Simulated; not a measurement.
Read the following structure.

```xyz
3
Lattice="4.0452 0.0000 0.0000 -2.0226 3.5033 0.0000 0.0000 0.0000 3.9359" Properties=species:S:1:pos:R:3 pbc="T T T"
Yb    0.0000    0.0000    0.0000
Si    0.0000    2.3355    1.9680
Si    2.0226    1.1678    1.9680
```

**What crystal do these data define?**

The formula is YbSi2. Its lattice is primitive hexagonal, its space group P6/mmm (No. 191). Its structure type: AlB₂ type. With Z = 1, the cell contains 1 Yb, 2 Si. About every Yb there are twelve Si at 3.05 Å. The coordination shell of Si holds six Yb and three Si (3.05 Å to Yb, 2.34 Å to Si). The bonds build a three-dimensional framework.

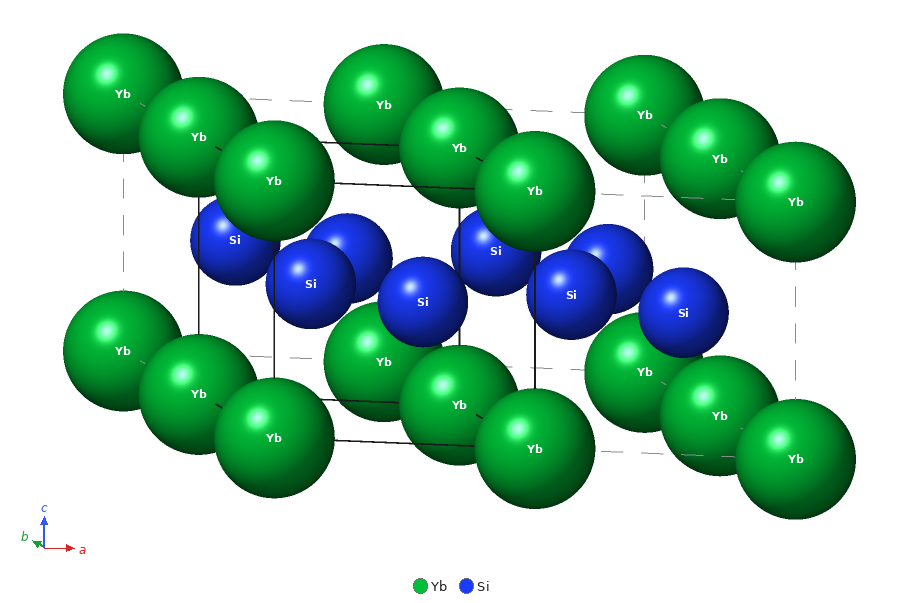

Figure: spheres-only view slightly off an axis. The picture spans 2×2×1 cells, one conventional unit cell being drawn with solid lines.

The model was built from a structure type known for this compound. Relaxation method: unnamed code, DFT PBE, scalar-relativistic, plane waves, PAW.

Timing: the PBE cell relaxation behind this (3 atoms in its input) took 7.5 s of wall time on 8 threads of Arm Neoverse V1, with a peak memory of 0.47 GiB. The host was shared, so the time is rough. The program was a development build.
